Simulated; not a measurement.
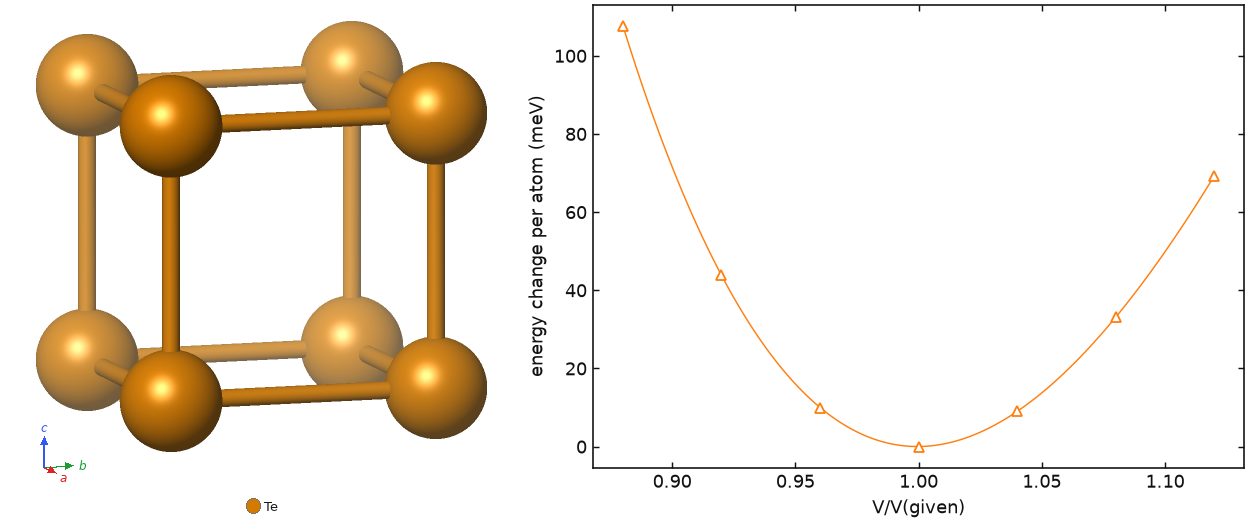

The plot gives the computed energy change per atom against V/V(given) for Te, space group Pm-3m (No. 221). The conventional cell is drawn beside the plot.

Starting cell:
```cif
data_structure
_symmetry_space_group_name_H-M 'P 1'
_symmetry_Int_Tables_number 1
_cell_length_a 3.1326
_cell_length_b 3.1326
_cell_length_c 3.1326
_cell_angle_alpha 90.000
_cell_angle_beta 90.000
_cell_angle_gamma 90.000
_cell_volume 30.74
loop_
_atom_site_label
_atom_site_type_symbol
_atom_site_fract_x
_atom_site_fract_y
_atom_site_fract_z
_atom_site_occupancy
Te1 Te 0.00000 0.00000 0.00000 1
```

Computed with an electronic-structure code: plane-wave DFT, scalar-relativistic PAW made under PBE with cores redone for the functional, no dispersion; the given relaxed cell is scaled uniformly, energy at zero smearing counts from the unscaled cell, pressure at the given Fermi-Dirac smearing is positive in compression. Level: LDA, no spin polarisation.

| setting | value |
| --- | --- |
| wave cutoff | 420 eV |
| smearing width | 0.1 eV |
| k mesh | 11×11×11 |

V(given) is 30.74 Å³/atom.

What equilibrium volume and bulk modulus follow from the curve?

Answer. A third-order Birch–Murnaghan fit gives V0 = 30.73 Å³/atom, B0 = 61.7 GPa and B′ = 4.7.

Cost: 7 timed runs behind this took 0.97 to 1.4 s of wall time each (median 1.1 s), on 2 threads (processor not recorded). The program was a development build.
